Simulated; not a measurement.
## Two runs on GaN

System: GaN (Fm-3m, 2 atoms in the cell).
Method of run A: DFT, LDA, all-electron PAW with datasets made for the crystal, scalar-relativistic, no spin polarisation.

Its volume is 0.55 times that of the source entry. Text and figures count atoms from 1; the logs count them from 0 in places.

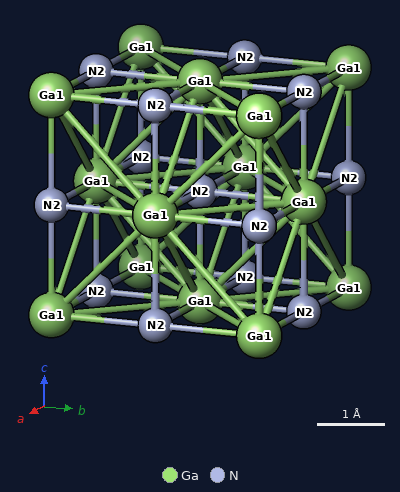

Fig. 1: The input geometry (ball-and-stick view of the cell 4 times as large as that of the calculation, set on its symmetry axes, seen slightly off an axis; atoms are numbered from 1 in the order of the input).

Input, run A:
```yaml
crystal:
  lattice:
    - [0.0, 1.712864901, 1.712864901]
    - [1.712864901, 0.0, 1.712864901]
    - [1.712864901, 1.712864901, 0.0]
  atoms:
    - { symbol: Ga, position: [0.0, 0.0, 0.0] }
    - { symbol: "N", position: [0.5, 0.5, 0.5] }
kpoints:
  mp_grid: { grid: [17, 17, 17] }
scf:
  occupations: { method: fermi_dirac, width: 0.1 }
hamiltonian:
  xc: lda
  pseudopotentials: { kind: all_electron, datasets: crystal }
output:
  forces: true
  stress: true
  eigenvalues: true
```

Launched with:
```bash
dft run input.yaml --threads 1 --pin off --max-ram 2048MiB --backend cpu --events-out ev --progress --plain --runs-dir out
```

Hardware: 1 thread of Intel Xeon (Sapphire Rapids), 64 GiB of memory available, shared host.

Output, shortened to warnings, some set-up lines, iterations and results (run A):
```
Basis set: ecut = 720 eV, 459 PW (Γ)
Symmetry: 48 space group operations
k-points: 165 of 4913
Initial density: superposition of atomic densities (neutral atoms: chi_scale 0, normalization atom)
[...]
SCF iter   1: F=—  HF=-54299.224491 eV  |F-HF|=—  |Δ(HF+E_count)|=         —  Δρ=3.40e-1  dr2=8.94e0  ethr=4.82e-2  ⟨swp⟩=2.0  Hψ=10879  notcnv=0
SCF iter   2: F=—  HF=-54296.056022 eV  |F-HF|=—  |Δ(HF+E_count)|=    3.17e0  Δρ=6.38e-2  dr2=1.25e-1  ethr=6.73e-4  ⟨swp⟩=2.1  Hψ=9370  notcnv=0  defer=2
SCF iter   3: F=—  HF=-54295.987081 eV  |F-HF|=—  |Δ(HF+E_count)|=   6.89e-2  Δρ=2.21e-2  dr2=2.67e-2  ethr=6.73e-4  ⟨swp⟩=3.0  Hψ=5839  notcnv=0
SCF iter   4: F=—  HF=-54295.993540 eV  |F-HF|=—  |Δ(HF+E_count)|=   6.46e-3  Δρ=1.34e-2  dr2=7.43e-3  ethr=1.49e-4  ⟨swp⟩=3.0  Hψ=5668  notcnv=0
SCF iter   5: F=—  HF=-54295.988506 eV  |F-HF|=—  |Δ(HF+E_count)|=   5.03e-3  Δρ=2.16e-3  dr2=1.59e-4  ethr=4.13e-5  ⟨swp⟩=3.0  Hψ=5548  notcnv=0
SCF iter   6: F=—  HF=-54295.989358 eV  |F-HF|=—  |Δ(HF+E_count)|=   8.52e-4  Δρ=3.11e-4  dr2=1.08e-6  ethr=8.86e-7  ⟨swp⟩=3.0  Hψ=4890  notcnv=0
SCF iter   7: F=—  HF=-54295.989359 eV  |F-HF|=—  |Δ(HF+E_count)|=   1.41e-6  Δρ=9.41e-5  dr2=2.47e-7  ethr=6.01e-9  ⟨swp⟩=3.0  Hψ=5087  notcnv=0
SCF iter   8: F=-54295.989359 eV  HF=-54295.989359 eV  |F-HF|=3.64e-10  |Δ(HF+E_count)|=   1.98e-7  Δρ=4.17e-6  dr2=5.19e-10  ethr=1.37e-9  ⟨swp⟩=3.0  Hψ=4965  notcnv=0
SCF 1 converged in 8 iterations: F = -54295.989360 eV  dr2 = 5.19e-10
  Residual-converged pass: ⟨swp⟩=2.6  Hψ=3789  notcnv=0  max |occ|·‖R‖ = 5.2e-6 eV (tolerance 5.3e-6 eV)  dr2=5.99e-10  dr2_onsite=1.08e-9  max |Δocc| = 1.4e-18
SCF converged after 8 iterations
Free energy (F): -54295.989360 eV
Harris-Foulkes:  -54295.989360 eV  (|F-HF|=3.64e-10)
Internal energy: -54295.989360 eV  (E = F + TS)
E sigma→0 (E₀):  -54295.989360 eV
Past the cutoff: the bands carry plane waves up to 1.75 times it, of which those up to 1.5 times it add -0.000221 eV an atom, each by itself; the spheres take 0.000083 eV an atom off the energy for waves past 1.75 times it
By the cutoff:   a pressure is off by up to 0.009 GPa (1.2 times the spheres' own share and the shells' term, over an atom's volume, and 0.004 GPa: a bound that held against runs at twice the plane waves)
Past the cutoffs: a stress includes 0.0079 GPa for waves and charges beyond them, in addition to the slope of what the spheres take
In the spheres:  the bands' charges fall short by 1.6e-6 e at most (sound up to 1e-3), those of shells solved beside the bands by 3.4e-8 e (sound up to 5e-4)
Fermi energy:    35.368714 eV
--- Per-component energies (eV) ---
  E_band       = 349.130264
  E_kinetic    = 441.771282
  E_local      = -3486.682675  (includes V_loc(G=0)·N_el)
  E_nonlocal   = 75.797046
  E_hartree    = 1794.588363
  E_xc         = -161.255890
  E_vxc        = -191.275187  (∫ρ·V_xc dr)
  E_paw        = -56278.876130  (= ΣΔE_a)
  E_vpaw       = -8369.642967  (= ΣTr[D̂ρ^β])
  E_ewald      = -4971.316200
  E_smearing   = -0.000000  (= −TS)
  E_closure    = 8289.984844  (closes the sum)
  Σ components = -54295.989360   (vs F -54295.989360, Δ=0.00e0)
  The terms above E_closure are by the made datasets' own strengths, without shells solved beside the bands.
--- Forces (eV/Å), atoms counted from 1 ---
  atom   1  Ga    -0.00000000     0.00000000     0.00000000
  atom   2  N      0.00000000    -0.00000000     0.00000000
  max |Σ_I F_I| component: 2.10e-29 eV/Å
--- Stress (GPa, compression-positive) ---
      549.961699       0.000000      -0.000000
        0.000000     549.961699       0.000000
       -0.000000       0.000000     549.961699
  P = ⅓ Tr σ = 549.9617 GPa (5499.617 kbar)
  It holds what live shells' own plane waves past their cutoff add
```

Run B used a changed input.

The two runs side by side:

| quantity | run A | run B |
| --- | --- | --- |
| outcome | converged | converged |
| free energy per atom (eV) | −27147.9947 | −2036.4497 |
| gap on the mesh (eV) | 5.66 | 5.64 |
| pressure (GPa) | 549.96 | 549.33 |
| largest force (eV/Å) | 0.000 | 0.000 |
| SCF iterations | 8 | 7 |
| irreducible k-points | 165 | 165 |
| plane waves at Γ | 459 | 181 |
| wall time (shared host) | 15 s | 1.6 s |

Which change of the input explains these differences?

The change (lines with − go, lines with + come):
```diff
-  pseudopotentials: { kind: all_electron, datasets: crystal }
+  pseudopotentials: { kind: paw, core: large }
```

The total energies belong to different models, so their difference says nothing on which is more stable or more accurate. The pressure goes from 549.96 to 549.33 GPa. The SCF takes 7 iterations against 8. The plane waves at Γ go from 459 to 181.

Output, shortened to warnings, some set-up lines, iterations and results (run B):
```
Warning: of Ga the run reads no dataset of the core that `hamiltonian.pseudopotentials.core` asks for: this build lists none beside the file that it uses, or the input names that file
Basis set: ecut = 420 eV, 181 PW (Γ)
Symmetry: 48 space group operations
k-points: 165 of 4913
Initial density: superposition of atomic densities (neutral atoms: chi_scale 0, normalization atom), corrected by the library's trained network
[...]
SCF iter   1: F=—  HF=-4073.090580 eV  |F-HF|=—  |Δ(HF+E_count)|=         —  Δρ=1.16e-1  dr2=5.53e-1  ethr=1.77e-3  ⟨swp⟩=5.2  Hψ=12305  notcnv=0
SCF iter   2: F=—  HF=-4072.898955 eV  |F-HF|=—  |Δ(HF+E_count)|=   1.92e-1  Δρ=5.09e-2  dr2=5.92e-2  ethr=1.77e-3  ⟨swp⟩=3.4  Hψ=5636  notcnv=0
SCF iter   3: F=—  HF=-4072.898507 eV  |F-HF|=—  |Δ(HF+E_count)|=   4.48e-4  Δρ=1.67e-2  dr2=7.37e-3  ethr=3.29e-4  ⟨swp⟩=2.0  Hψ=3947  notcnv=0
SCF iter   4: F=—  HF=-4072.899783 eV  |F-HF|=—  |Δ(HF+E_count)|=   1.28e-3  Δρ=5.28e-3  dr2=1.36e-3  ethr=4.10e-5  ⟨swp⟩=2.0  Hψ=4075  notcnv=0
SCF iter   5: F=—  HF=-4072.899369 eV  |F-HF|=—  |Δ(HF+E_count)|=   4.15e-4  Δρ=7.46e-4  dr2=2.78e-5  ethr=7.53e-6  ⟨swp⟩=2.0  Hψ=3482  notcnv=0
SCF iter   6: F=—  HF=-4072.899352 eV  |F-HF|=—  |Δ(HF+E_count)|=   1.63e-5  Δρ=8.05e-5  dr2=3.15e-7  ethr=1.54e-7  ⟨swp⟩=2.0  Hψ=3533  notcnv=0
SCF iter   7: F=-4072.899352 eV  HF=-4072.899352 eV  |F-HF|=7.92e-10  |Δ(HF+E_count)|=   1.58e-7  Δρ=4.22e-6  dr2=9.60e-10  ethr=5.56e-10  ⟨swp⟩=7.0  Hψ=11893  notcnv=0
SCF 1 converged in 7 iterations: F = -4072.899352 eV  dr2 = 9.60e-10
SCF converged after 7 iterations
Free energy (F): -4072.899352 eV
Harris-Foulkes:  -4072.899352 eV  (|F-HF|=7.92e-10)
Internal energy: -4072.899352 eV  (E = F + TS)
E sigma→0 (E₀):  -4072.899352 eV
Fermi energy:    31.385586 eV
--- Per-component energies (eV) ---
  E_band       = 277.614592
  E_kinetic    = 290.375415
  E_local      = -1109.562806  (includes V_loc(G=0)·N_el)
  E_nonlocal   = 493.221940
  E_hartree    = 601.232998
  E_xc         = -141.683887
  E_vxc        = -151.861214  (∫ρ·V_xc dr)
  E_paw        = -2041.178559  (= ΣΔE_a)
  E_vpaw       = -447.025253  (= ΣTr[D̂ρ^β])
  E_aug_tail   = -0.000281  (compensation charges beyond the density's cutoff)
  E_ewald      = -2167.112696
  E_core_change = 1.808524  (= ΣΔE_core)
  E_smearing   = -0.000000  (= −TS)
  E_closure    = -0.000000  (closes the sum)
  Σ components = -4072.899352   (vs F -4072.899352, Δ=0.00e0)
--- Forces (eV/Å), atoms counted from 1 ---
  atom   1  Ga    -0.00000000     0.00000000    -0.00000000
  atom   2  N      0.00000000    -0.00000000    -0.00000000
  max |Σ_I F_I| component: 9.24e-30 eV/Å
--- Stress (GPa, compression-positive) ---
      549.328408       0.000000      -0.000000
        0.000000     549.328408      -0.000000
       -0.000000       0.000000     549.328408
  P = ⅓ Tr σ = 549.3284 GPa (5493.284 kbar)
```

For run A: The cell is under a pressure of 550 GPa at this level, so it is not at its equilibrium volume. For run B: The cell is under a pressure of 549 GPa at this level, so it is not at its equilibrium volume.
